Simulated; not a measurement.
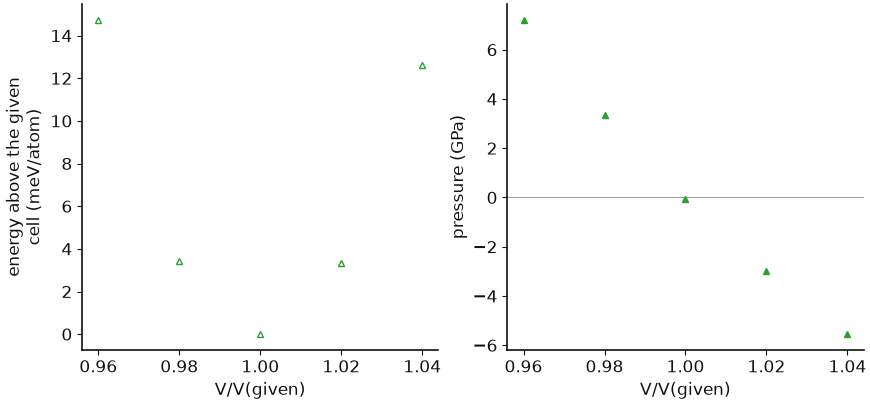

The plot gives the computed energy above the given cell and pressure against V/V(given) for LaSi₂Ir₂, space group I4/mmm (No. 139) (cell built by us, not taken from a database).

Cell as given: a = 5.899 Å, b = 5.899 Å, c = 5.899 Å, α = 139.36°, β = 139.36°, γ = 58.82°; 5 atoms.

Computed with an electronic-structure code: plane-wave density functional theory, PAW datasets, Gaussian smearing 0.05 eV: equation of state, the given zero-pressure cell scaled in volume with shape and atoms relaxed (as far as symmetry leaves them free). Level: PBEsol, no spin polarisation. The state reached is without moments.

exact exchange fraction 0; fraction rule fixed; exchange screening 0 1/Å; wave cutoff 420 eV; k mesh 8×8×8.

V(given) is 17.25 Å³/atom.

The numbers behind the figure:

| V/V(given) | energy above the given cell (meV/atom) | pressure (GPa) |
| --- | --- | --- |
| 0.96 | 14.75 | 7.22 |
| 0.98 | 3.45 | 3.34 |
| 1.00 | 0.00 | −0.06 |
| 1.02 | 3.36 | −2.99 |
| 1.04 | 12.61 | −5.55 |

Caveats: no spin-orbit coupling, which matters for these elements.

Cost: 5 of the runs behind this (PBEsol fixed-volume relaxation; inputs of 5 atoms) took 6.2 to 7.8 s of wall time each (median 7.4 s), on 8 threads of Arm Neoverse V1. The hosts were shared with other jobs. The program was a development build.
